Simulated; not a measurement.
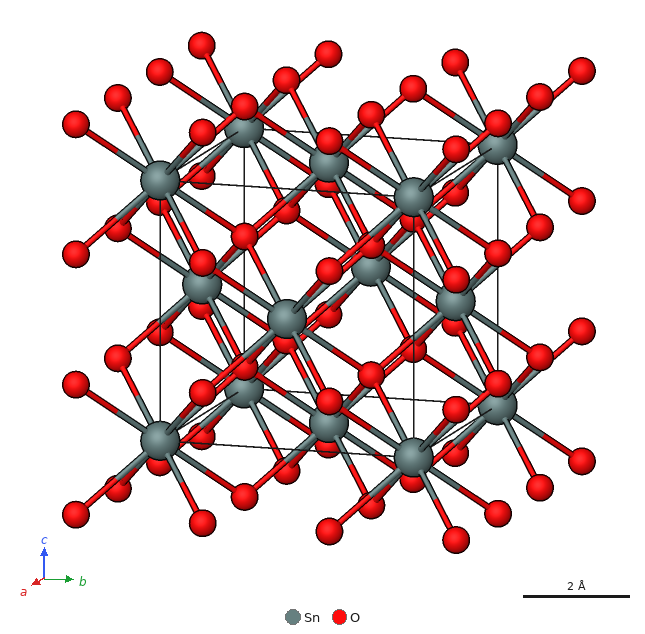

Ball-and-stick representation of a periodic structure, projected slightly off an axis. The drawn cell (a repeat of the simulation cell) is drawn as a box. The first bonded neighbours in the surrounding cells are also shown.

SnO₂, a = 5.067 Å, b = 5.067 Å, c = 5.067 Å, α = 90.00°, β = 90.00°, γ = 90.62°. Strictly the space group is Immm (No. 71, within 0.01 Å). It is a distorted form of a face-centred cubic structure, space group Fm-3m (No. 225) within 0.25 Å: fluorite (CaF₂ type). The structure comes from a structure type filled with these elements by a generator (whether the compound takes this form wasn't checked). The cell was then strained or its atoms displaced on purpose. The program was used for an electronic-structure calculation on it.

This one geometry was computed with an electronic-structure code (DFT, plane waves, PAW) at three levels of theory: PBE, HSE06 and r2SCAN. It was relaxed with r2SCAN and then strained.

> Which level gives the highest pressure at this volume, and what does that say about its equilibrium volume?

Highest: PBE (9.3 GPa), which points to the largest equilibrium volume. Lowest, with the smallest volume: HSE06 (-2.7 GPa). Levels within 0.5 GPa of each other can't be told apart.

> How does the band gap change with the level of theory?

PBE: a gap of 0.29 eV, indirect; r2SCAN: a gap of 0.84 eV, indirect; HSE06: a gap of 1.69 eV, indirect.

> Collect the results in a table.

| level | cutoff (eV) | k-mesh of the run's cell | gap (eV) | pressure (GPa) |
| --- | --- | --- | --- | --- |
| PBE | 420 | 8×8×8 | 0.29 | 9.3 |
| HSE06 | 420 | 6×6×6 | 1.69 | -2.7 |
| r2SCAN | 500 | 8×8×8 | 0.84 | 0.0 |

Gaps are taken on the k-mesh, the band path or extra points of each run.

Wall time of the runs with 3 atoms in the input: PBE single point, 1 s; r2SCAN single point, 2.5 s; HSE06 single point, 27 s. They ran on 4 threads (processor not recorded). Each time covers all that its run computed. The program was a development build.
